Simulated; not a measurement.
# Run report: SnO, geometry relaxation (part 3 of 3)

SnO (4 atoms in the cell); DFT, PBE, plane waves, PAW, no spin polarisation; cutoff 420 eV, 8×14×12 k-mesh, Gaussian smearing of 0.1 eV. The structure was built on a prototype by a generator; it need not be a known phase. Some settings of this run were made unusual or wrong on purpose.

Geometry of the input (Å; fractional positions):
```
5.9050  0.0000  0.0000
0.0000  3.3060  0.0000
0.0000  0.0000  3.7859
Sn 0.7500  0.0000  0.6118
Sn 0.2500  0.0000  0.3882
O  0.7500  0.5000  0.9379
O  0.2500  0.5000  0.0621
```

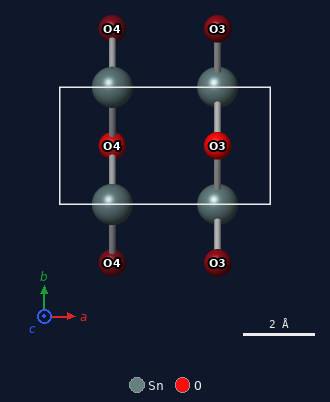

**Figure 1.** The geometry at step 11 of the log (ball-and-stick view of the cell of the calculation, along the c axis; neighbours outside the cell are drawn fainter; atoms are numbered from 1 in the order of the input).

**Outcome**

```json
{"quantity": "outcome", "value": "converged"}
{"quantity": "space group (tolerance 0.01 Å)", "value": "Pmma (51)"}
{"quantity": "electrons treated", "value": "40"}
{"quantity": "free energy", "value": "−13181.7840 eV"}
{"quantity": "Fermi energy", "value": "7.751 eV"}
{"quantity": "gap on the k-point mesh", "value": "none (metallic)"}
{"quantity": "pressure", "value": "0.02 GPa"}
{"quantity": "final volume", "value": "76.92 Å³"}
{"quantity": "largest force (length of the vector) at the end", "value": "0.009 eV/Å"}
{"quantity": "final cell", "value": "a = 5.947 Å, b = 3.307 Å, c = 3.910 Å, α = 90.00°, β = 90.00°, γ = 90.00°"}
{"quantity": "hardware", "value": "1 thread of Intel Xeon (Granite Rapids), 192 GiB of memory available, shared host"}
{"quantity": "wall time", "value": "3.8 min"}
{"quantity": "peak memory", "value": "0.74 GiB"}
```

**Remarks**

This input holds a deliberate fault: a density cutoff below the usual four times the waves' (`basis.ecutrho_ratio`). The run converged; whether the setting changed the result can't be told without a sound run beside it. Warnings of the run: the cutoff is below the recommended one.
